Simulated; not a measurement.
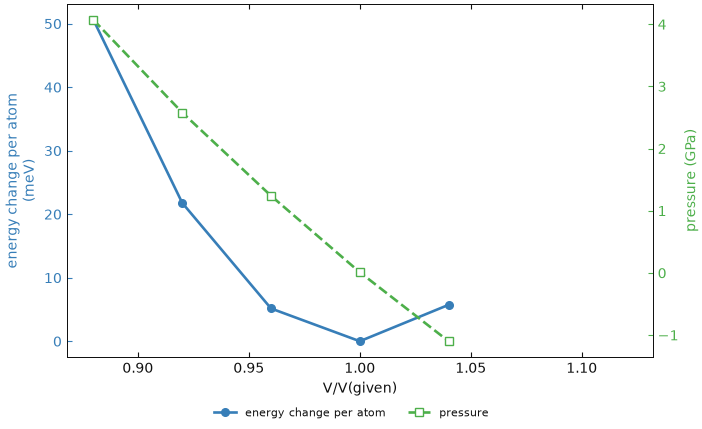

The figure shows the energy change per atom and pressure against V/V(given) for Hf, space group Fd-3m (No. 227).

Cell as given: a = 4.705 Å, b = 4.705 Å, c = 4.705 Å, α = 60.00°, β = 60.00°, γ = 60.00°; 2 atoms.

Computed with an electronic-structure code: plane-wave DFT, scalar-relativistic PAW made under PBE with cores redone for the functional, no dispersion; the given relaxed cell is scaled uniformly, energy at zero smearing counts from the unscaled cell, pressure at the given Fermi-Dirac smearing is positive in compression. Level: RPBE, no spin polarisation.

wave cutoff 420 eV; smearing width 0.1 eV; k mesh 9×9×9.

V(given) is 36.82 Å³/atom.

The points at V/V(given) 1.08 and 1.12 are left out of the plot. What values does the calculation give there?

```tsv
V/V(given)	energy change per atom (meV)	pressure (GPa)
1.08	21.44	-2.08
1.12	45.94	-2.93
```

Time and hardware: 7 timed runs behind this (RPBE equation of state; inputs of 2 atoms) took 1.4 to 1.8 s of wall time each (median 1.5 s), on 2 threads (processor not recorded). The program was a development build.
